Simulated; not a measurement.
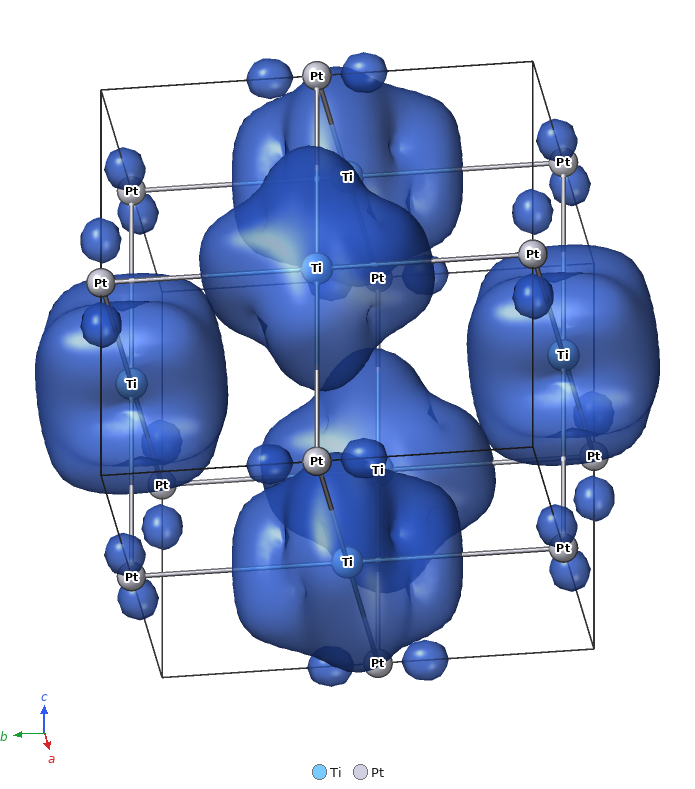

The picture shows: TiPt. Isosurface of the spin density at +0.015 e/Å³ (blue), seen at an oblique angle. Sticks mark near contacts.

Space group Pm-3m; a structure generated by program, which may or may not match a known phase; spin-polarised.

These are results of DFT PBE, scalar-relativistic, plane waves, PAW, not measurements.

In a PAW calculation such maps are meaningful between the atoms, not at the nuclei.

```
Ti Pt
1.0
     5.00095    0.00000    0.00000
     0.00000    5.00095    0.00000
     0.00000    0.00000    5.00095
Ti Pt
3 3
Direct
  0.50000 0.50000 0.00000
  0.50000 0.00000 0.50000
  0.00000 0.50000 0.50000
  0.00000 0.00000 0.50000
  0.00000 0.50000 0.00000
  0.50000 0.00000 0.00000
```

### Which atoms carry the moments, and with what signs?

The spin density sits on Ti: +0.4 μB (×3) in one cell of 6 atoms: parallel moments (a ferromagnetic arrangement) in this solution. The cell of the calculation (6 atoms) carries 1.7 μB of net spin moment.

Run time: the PBE cell relaxation behind this (6 atoms in its input) took 5 min on one thread of Intel Xeon at 2.5 GHz (Skylake/Cascade Lake), with a peak memory of 0.7 GiB. The host was shared, and the program was a development build.
